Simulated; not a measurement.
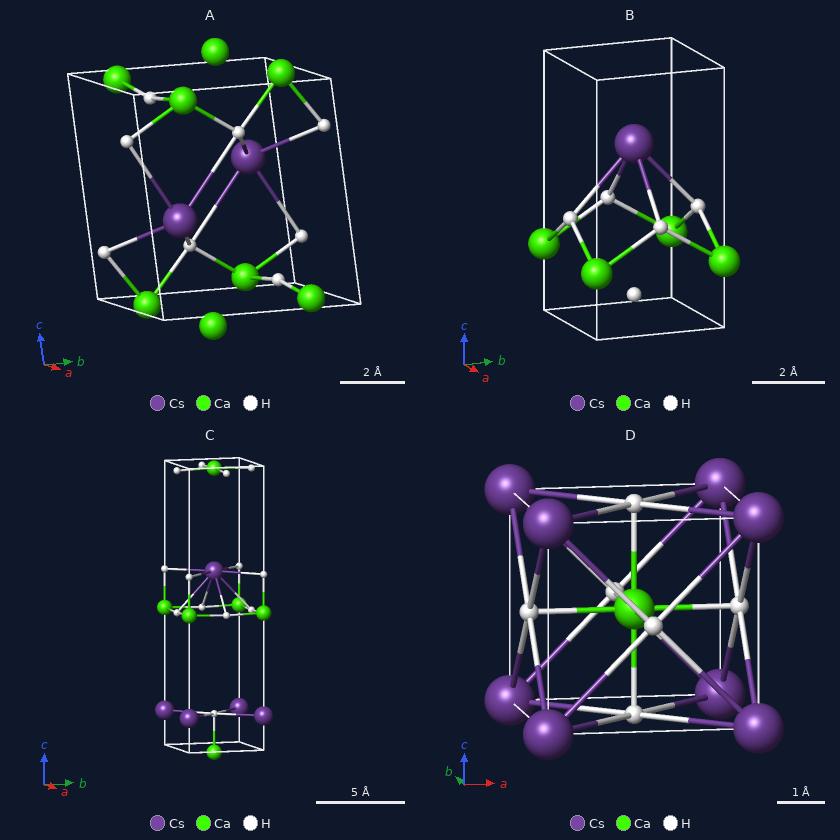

Four structures of CsCaH₃, each relaxed to rest (conventional cells in solid outline, small ones repeated, each panel with its own scale). Method: DFT PBE, scalar-relativistic, plane waves, PAW, without spin polarisation.

> Give the type and space group of each panel.

A: 10 atoms a cell on a primitive monoclinic lattice, P2_1/m; B: 5 atoms a cell on a primitive tetragonal lattice, P4mm; C: 10 atoms a cell on a body-centred tetragonal lattice, I4mm; D: cubic perovskite, Pm-3m.

> Which of these is lowest in energy, and how far above it do the others lie?

D, then A (+77 meV/atom), C (+142 meV/atom) and B (+237 meV/atom), energies at zero smearing.

> Collect the results in a table.

| panel | structure | E − E(lowest) (meV/atom) | volume (Å³/atom) | gap (eV) |
| --- | --- | --- | --- | --- |
| D | Pm-3m | 0 | 19.8 | 3.16 |
| A | P2_1/m | 77 | 22.0 | 3.07 |
| C | I4mm | 142 | 32.6 | 2.73 |
| B | P4mm | 237 | 22.0 | 1.65 |

Some of these may be structure types tried for this composition rather than known phases, and the most stable form need not be among them. Gaps are taken on the k-mesh, the band path or extra points of each run.

Cost: 4 timed runs behind this (PBE cell relaxation; inputs of 5 to 10 atoms) needed 10 s to 2 min of wall time each, on one thread of various Arm Neoverse and Intel Xeon processors. Launch command: `dft run input.yaml --threads 1 --pin off --max-ram 2560MiB --backend cpu --events-out ev --progress --plain --runs-dir out`. The hosts were shared, and the program was a development build.
